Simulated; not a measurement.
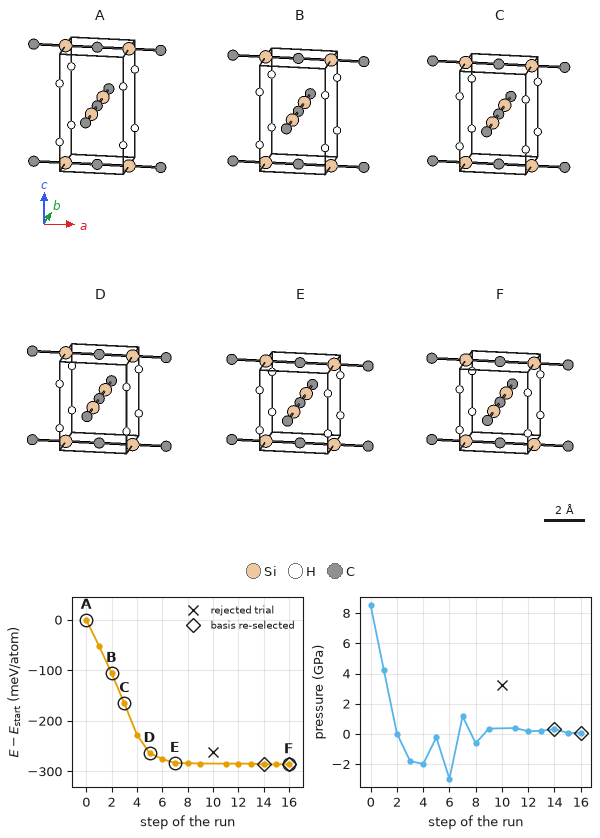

Frames of a relaxation of a crystal of SiHC (a generated structure, set up in P4_2/mmc) (coarse preliminary run), marked on the history of the run. A ball-and-stick model of the cell of the calculation, seen slightly off an axis.

Method: DFT PBE, scalar-relativistic, plane waves, PAW. Settings: plane-wave cutoff 420 eV; k-point mesh 6 × 6 × 4; occupations gaussian; smearing width 0.1 eV; no spin polarisation; cell and atoms relaxed; force threshold 0.04 eV/Å; at most 70 steps.

Describe the path.

The energy falls by 286 meV per atom in 13 accepted moves (16 points after the start). All forces vanish by symmetry, so only the cell relaxes. Pressure: 8.51 GPa at the start and 0.07 GPa at the end. The line search rejected the trial step at point 10 of the run, counted from 0. At 2 points the geometry stayed and the basis and grid were re-selected for the new cell (energy shift of 1.3 meV per atom at most each time). The atoms keep their places relative to the cell (all moves are under 0.005 Å). The drawn cell changes as follows: a = b 3.279 → 3.519 Å (+7.3 %), c 6.171 → 4.280 Å (−30.6 %); the volume changes by −20.1 %. Near-neighbour distances that change, for instance: C–Si 1.639 → 1.759 Å. The space group stays P4_2/mmc (No. 131). Energy changes below include the shifts from bases selected anew. From step 0 to 2: volume −4.2 %, energy −105 meV per atom. From step 2 to 3: volume −3.7 %, energy −59.6 meV per atom. From step 3 to 5: volume −9.1 %, energy −98.9 meV per atom. From step 5 to 7: volume −5.9 %, energy −19.7 meV per atom. From step 7 to 16: volume +1.3 %, energy −2.6 meV per atom.

Limits of the set-up: without a dispersion correction the spacing of layers or molecules that only dispersion holds together is unreliable.

The PBE cell relaxation behind this (6 atoms in its input) needed 45 s of wall time on one thread of Intel Xeon at 2.7 GHz, with a peak memory of 0.37 GiB. Command: `dft run input.yaml --threads 1 --pin off --max-ram 2560MiB --backend cpu --events-out ev --progress --plain --runs-dir out`. The host was shared, so the time is rough. The program was a development build.
